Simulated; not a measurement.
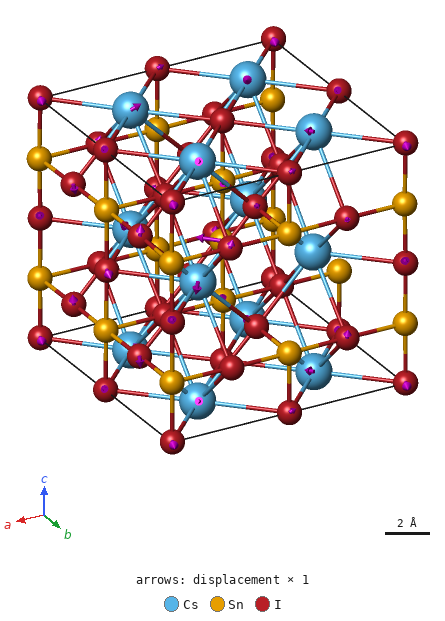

A relaxation of a defect cell of composition Cs8Sn9I23 (cell charge −1). The starting structure is drawn; purple arrows show the displacements, at their true length.

The picture is a ball-and-stick view of the cell of the calculation (origin shifted), seen from a free direction.

The calculation used DFT, PBEsol, PAW, plane waves.

The input:
```yaml
crystal:
  lattice:
    - [12.314462, 0.000000, 0.000000]
    - [0.000000, 12.314462, 0.000000]
    - [0.000000, 0.000000, 12.314462]
  atoms:
    - { symbol: Cs, position: [0.000095, 0.998776, 0.001192] }
    - { symbol: Cs, position: [0.998064, 0.999306, 0.500421] }
    - { symbol: Cs, position: [0.999630, 0.498656, 0.000803] }
    - { symbol: Cs, position: [0.003564, 0.498520, 0.500145] }
    - { symbol: Cs, position: [0.503105, 0.999584, 0.998029] }
    - { symbol: Cs, position: [0.502583, 0.999297, 0.501128] }
    - { symbol: Cs, position: [0.497633, 0.496748, 0.999657] }
    - { symbol: Cs, position: [0.498670, 0.501086, 0.498970] }
    - { symbol: Sn, position: [0.248269, 0.250396, 0.251712] }
    - { symbol: Sn, position: [0.251207, 0.251676, 0.750560] }
    - { symbol: Sn, position: [0.248415, 0.749453, 0.247737] }
    - { symbol: Sn, position: [0.250412, 0.751793, 0.747933] }
    - { symbol: Sn, position: [0.751866, 0.251967, 0.251302] }
    - { symbol: Sn, position: [0.748577, 0.250485, 0.751487] }
    - { symbol: Sn, position: [0.750268, 0.748837, 0.249255] }
    - { symbol: Sn, position: [0.752078, 0.747490, 0.747495] }
    - { symbol: Sn, position: [0.252695, 0.249197, 0.499398] }
    - { symbol: I, position: [0.251610, 0.249500, 0.000643] }
    - { symbol: I, position: [0.247731, 0.750544, 0.000503] }
    - { symbol: I, position: [0.252771, 0.753366, 0.502112] }
    - { symbol: I, position: [0.751003, 0.248199, 0.001182] }
    - { symbol: I, position: [0.748440, 0.251774, 0.500786] }
    - { symbol: I, position: [0.749683, 0.750650, 0.001898] }
    - { symbol: I, position: [0.749709, 0.750802, 0.500782] }
    - { symbol: I, position: [0.998559, 0.249829, 0.249789] }
    - { symbol: I, position: [0.998387, 0.248011, 0.751568] }
    - { symbol: I, position: [0.998574, 0.746816, 0.249515] }
    - { symbol: I, position: [0.000817, 0.748526, 0.749089] }
    - { symbol: I, position: [0.500250, 0.252835, 0.251720] }
    - { symbol: I, position: [0.497696, 0.253176, 0.749672] }
    - { symbol: I, position: [0.496045, 0.752256, 0.249033] }
    - { symbol: I, position: [0.501073, 0.748636, 0.747878] }
    - { symbol: I, position: [0.250415, 0.002329, 0.248948] }
    - { symbol: I, position: [0.250448, 0.999177, 0.749758] }
    - { symbol: I, position: [0.248040, 0.502221, 0.251655] }
    - { symbol: I, position: [0.252094, 0.498322, 0.750877] }
    - { symbol: I, position: [0.748010, 0.001213, 0.249198] }
    - { symbol: I, position: [0.749442, 0.999142, 0.749397] }
    - { symbol: I, position: [0.749120, 0.500127, 0.250383] }
    - { symbol: I, position: [0.747341, 0.502250, 0.751776] }
  symmetry: { detect: false }
kpoints:
  mp_grid: { grid: [1, 1, 1], shift: [0.25, 0.25, 0.25] }
hamiltonian:
  xc: pbesol
total_charge: -1
scf:
  occupations: { method: fermi_dirac, width: 0.01 }
relax:
  f_tol: 0.03
  max_steps: 80
  escape_saddle: false
  adjacent_minimum: "off"
output:
  forces: true
  eigenvalues: true
  populations: true
  charged_corrections: { epsilon: 30 }
```

Run as
```bash
dft run in.yaml --threads 8 --pin off --max-ram 118750MiB --runs-dir r --events-out ev --progress --plain --backend cuda --devices 0, --max-vram 170GiB
```

Q: Describe the change and its energy.

A: The largest move is that of Sn17, 1.26 Å along [1 −1 0]. Largest moves by element: Sn 1.26 Å, I 1.00 Å, Cs 0.79 Å. The cell doesn't change. Near-neighbour distances that change, for instance: Sn17–I30 4.313 → 3.128 Å, Cs7–I23 4.406 → 5.576 Å, Cs6–I22 4.340 → 5.499 Å, Cs5–I30 4.372 → 5.421 Å. Bond angles that change, for instance: Sn9–Sn17–Sn10 178.4° → 127.4°, Sn17–Sn10–I26 90.6° → 121.0°, Sn17–Sn9–I35 90.3° → 120.1°. After 19 geometry steps the energy has fallen by 0.649 eV per cell of the calculation. Largest force component: 0.76 eV/Å at the start, 0.014 eV/Å at the end. The forces were under the threshold at step 9 (counted from 0), but the run went on from there. The run took 17 s on 1 × NVIDIA GB200 with 8 threads of Arm Neoverse-V2, peak memory 2.2 GiB.

Limits of the set-up: the cell is charged, on a uniform background, and energies carry no finite-size correction.
